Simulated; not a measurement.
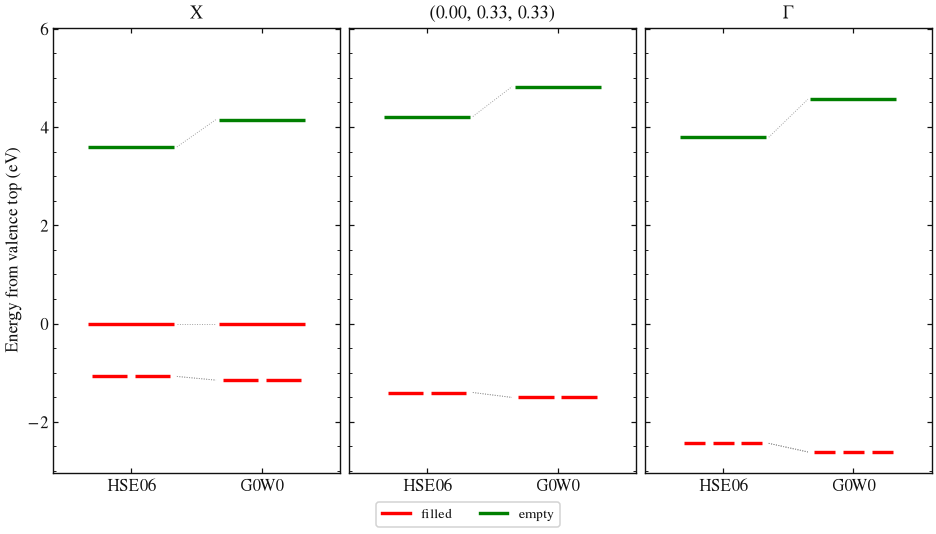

Levels at X, (0.00, 0.33, 0.33) and Γ in HSE06 and in G0W0, each set counted from its own valence top. Degenerate partners of corrected states are drawn at the same energy at named points, and can be missing at the others.

System: fluorite-type SiO₂, space group Fm-3m, 3 atoms in the primitive cell, relaxed with r2SCAN; cubic a = 4.528 Å. Starting point: HSE06, built-in PAW set, no spin polarisation, no spin-orbit coupling, 6×6×6 k mesh, 420 eV cutoff, fixed occupations. Many-body step: G0W0 with empty bands 87, screening cutoff 140 eV and frequency treatment contour deformation.

What does G0W0 do to the gap?

Answer. Over the k points that were corrected, the smallest gap goes from 3.60 eV in HSE06 (direct at X) to 4.15 eV in G0W0 (direct at X), a change of +0.55 eV (+16 %).

What are the quasiparticle weights at the band edges?

Answer. The quasiparticle weight (renormalisation factor) lies between 0.81 and 0.86 for the top filled and first empty levels.

Is the correction a rigid shift of the empty levels?

Answer. Counted from the valence top, the lowest empty level moves by +0.55 eV at X, +0.61 eV at (0.00, 0.33, 0.33) and +0.78 eV at Γ; over the 9 points that were corrected the shifts run from +0.55 to +0.96 eV: a spread of 0.41 eV on a mean of 0.79 eV, so one scissor shift doesn't describe this level. Only two empty levels a point were corrected, so a higher one could drop under them. The top filled level also moves against the valence top, by −0.18 eV at Γ.

| k point | HSE06 direct gap (eV) | G0W0 direct gap (eV) |
| --- | --- | --- |
| X | 3.60 | 4.15 |
| (0.00, 0.33, 0.33) | 5.62 | 6.33 |
| Γ | 6.23 | 7.18 |

The k mesh is thin for GW. The PAW data sets were made with another functional. The usual form of SiO2 is α-quartz. Bands, cutoffs and mesh are finite, so these values aren't at the basis limit.

Time and hardware: the run behind this (3 atoms in its input) needed 19 s of wall time on 2 threads of AMD EPYC 9R45 (Zen 5). The command was `dft run input.yaml --threads 2 --pin off --max-ram 3686MiB --backend cpu --events-out ev --progress --plain --runs-dir out`. The host was shared, and the program was a development build.
